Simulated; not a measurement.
Ti₂O

Input

```
crystal:
  lattice:
    - [4.8381474134, 0.0, 0.0]
    - [0.0, 6.0622557231, 0.0]
    - [0.0, 0.0, 5.1568549954]
  atoms:
    - { symbol: Ti, position: [0.7593973869, 0.1250111342, 0.4177106439] }
    - { symbol: Ti, position: [0.2406026131, 0.1250111342, 0.0822893561] }
    - { symbol: Ti, position: [0.7593973869, 0.8749888658, 0.9177106439] }
    - { symbol: Ti, position: [0.2406026131, 0.8749888658, 0.5822893561] }
    - { symbol: Ti, position: [0.2593973869, 0.3749888658, 0.5822893561] }
    - { symbol: Ti, position: [0.7406026131, 0.3749888658, 0.9177106439] }
    - { symbol: Ti, position: [0.7406026131, 0.6250111342, 0.4177106439] }
    - { symbol: Ti, position: [0.2593973869, 0.6250111342, 0.0822893561] }
    - { symbol: O, position: [0.5, 0.1192266455, 0.75] }
    - { symbol: O, position: [0.5, 0.8807733545, 0.25] }
    - { symbol: O, position: [0.0, 0.3807733545, 0.25] }
    - { symbol: O, position: [0.0, 0.6192266455, 0.75] }
basis:
  ecutwfc: 420
kpoints:
  mp_grid: { grid: [6, 6, 6] }
hamiltonian:
  xc: pbe
scf:
  occupations: { method: gaussian, width: 0.1 }
output:
  forces: true
  stress: true
  eigenvalues: true
  write_density: true
  write_potential: true
  elf: true
  volumetric_format: npy
relax:
  adjacent_minimum: "off"
  f_tol: 0.01
  max_steps: 30
  cell: { stress_tol: 0.1, fix: [volume] }
```

Launched as:

```sh
dft run input.yaml --threads 1 --pin off --max-ram 2560MiB --backend cpu --events-out ev --progress --plain --runs-dir out
```

Below, planes, directions and counts refer to the conventional cell (a = 4.84 Å, b = 6.06 Å, c = 5.16 Å, α = 90.00°, β = 90.00°, γ = 90.00°).

The fields are those of the run's last geometry, not of the input's.

Space group Pbcn; a generated structure, not necessarily the stable one; changed on purpose from its base cell (volume × 1.03, shape and atoms relaxed); computed pressure about −5 GPa in this cell; computed without spin polarisation.

Level of theory: DFT PBE, scalar-relativistic, plane waves, PAW.

Core electrons are frozen (PAW), and the valence fields are smoothed inside the atomic spheres.

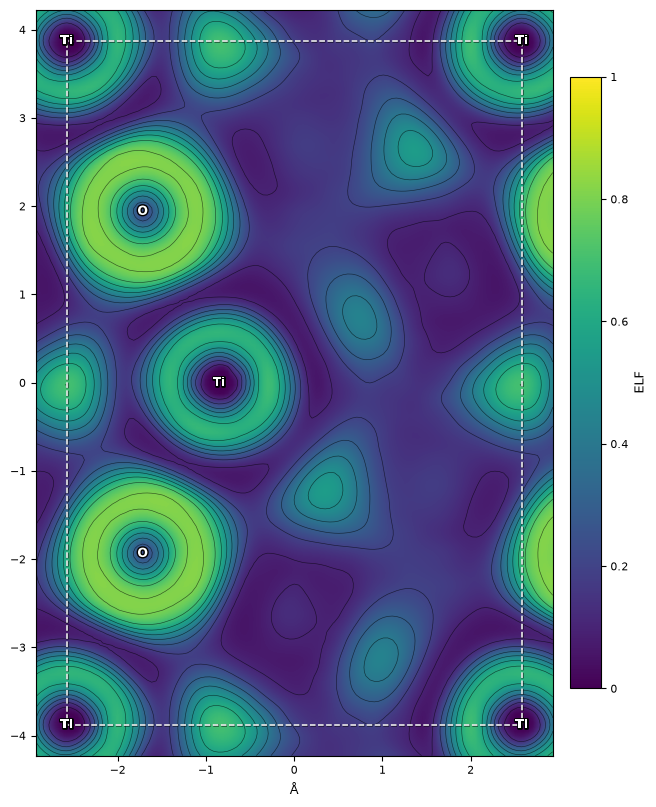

Figure 1. ELF on the (110) plane of the conventional cell.

> Read the bonding off the picture.

The section cuts through Ti and O sites.
Atoms just off the plane (Ti, 0.9 Å away) can leave unmarked features too.
Ti–O (2.12 Å): the ELF peaks at about 0.80 in the valence shell of O, 0.6 Å from its nucleus, and is about 0.10 at the midpoint: no shared electron pair shows on this line.
The features right at Ti lie inside the PAW spheres, where the map follows smoothed inner orbitals and isn't to be read closely.

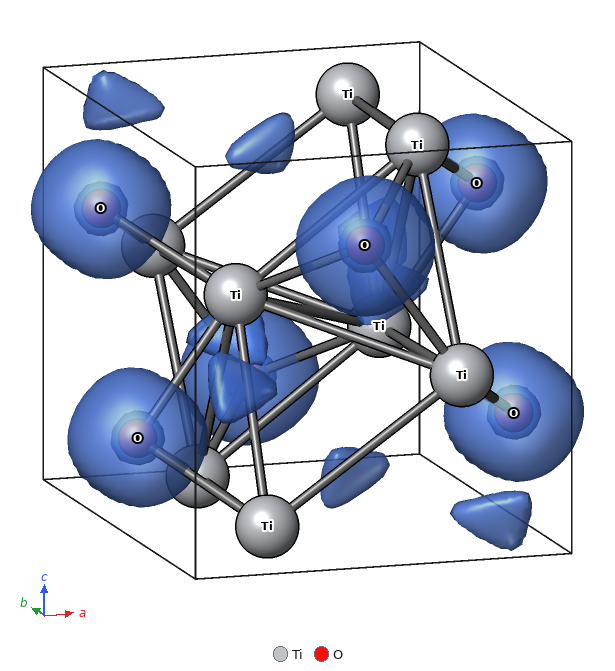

Figure 2. Isosurface of the ELF at 0.65 (blue), seen slightly off an axis. Core shells and regions of very low density are left out. Sticks mark near contacts.

> Where are the electrons localised?

The surface consists of four regions wrapped around O (the valence shell of each) and eight pockets between the atoms, centred on no nucleus (multi-centre or interstitial), counted in one cell of 12 atoms. Regions shared between cells count once. Along the contacts the grid gives the following. Ti–Ti (2.91 Å): the ELF is about 0.15 at the midpoint; no localised pair shows between them.

> Metal or insulator at this level of theory?

It has no gap at the Fermi level in this calculation; for some compounds with open d or f shells that is a failure of the functional, or of the magnetic order tried, and not a property.

Time and hardware: the PBE fixed-volume relaxation behind this (12 atoms in its input) took 4.3 min (wall time) on one thread of Arm Neoverse V2, with a peak memory of 0.75 GiB. The host was shared, and the program was a development build.
